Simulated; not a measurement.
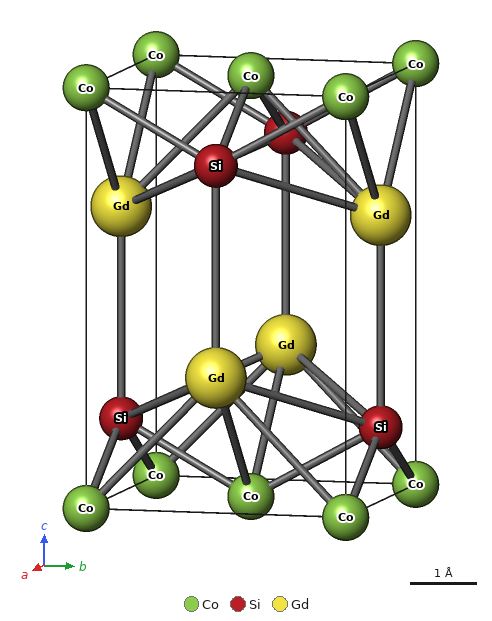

A ball-and-stick rendering, viewed slightly off an axis. The parallelepiped is the conventional unit cell. Cell: a = 4.12 Å, b = 4.12 Å, c = 6.50 Å, α = 90.00°, β = 90.00°, γ = 90.00°.

About the cell: it is a generated cell, made by putting these elements into a known structure type (the compound may or may not exist in this form), and it is unrelaxed. The program was used for an electronic-structure calculation on it.

In words:

The solid is GdCoSi. Space group: P4/nmm (No. 129). Lattice: primitive tetragonal. The structure type is PbFCl type. With Z = 2, the cell contains 2 Gd, 2 Co, 2 Si. Si bonds to six Gd and four Co (about 3.1 to 3.3 Å to Gd, 2.4 Å to Co). The coordination shell of Gd holds six Si and four Co (about 3.1 to 3.3 Å to Si, 2.9 Å to Co). The bonds build a three-dimensional framework.

Level of theory and settings: unnamed code, DFT, PAW plane waves, r2SCAN, a cutoff energy of 500 eV, a 5×5×3 sampling of the Brillouin zone, Fermi-Dirac smearing of 0.1 eV, collinear spins.

Which atoms carry magnetic moments in this run, and how do they order?

The state reached is ferromagnetic. Sizes: Gd 7.1 μB and Co 1.0 μB; net moment 16.8 μB in the run's cell of 6 atoms.

Predict the gap.

No gap: in this calculation bands cross the Fermi level.

Give the Bader charge of each element.

Gd +1.36 e; Co -0.53 e; Si -0.83 e.

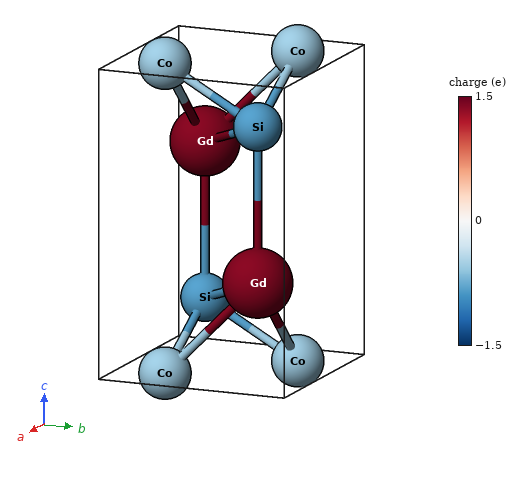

The atoms coloured by those charges. The run's cell of 6 atoms is drawn, so axes and origin can differ from the first picture.

Does this geometry sit at a stationary point of the energy?

No. The largest force is 0.14 eV/Å, on Gd. The pressure is -3.0 GPa, so the cell would contract.

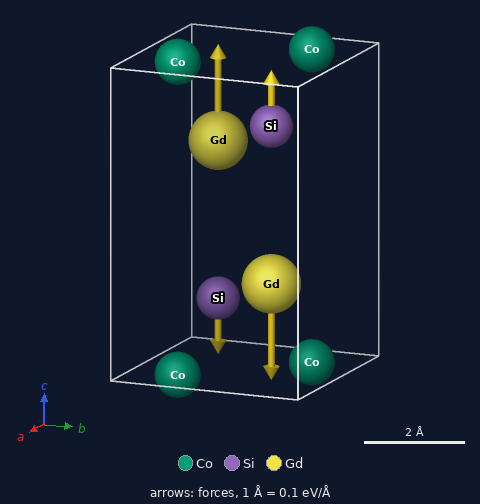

The forces as arrows. The run's cell of 6 atoms is drawn, so axes and origin can differ from the first picture.

Timing: the run behind this (6 atoms in its input) took 1.9 min of wall time on one thread (processor not recorded). The program was a development build.
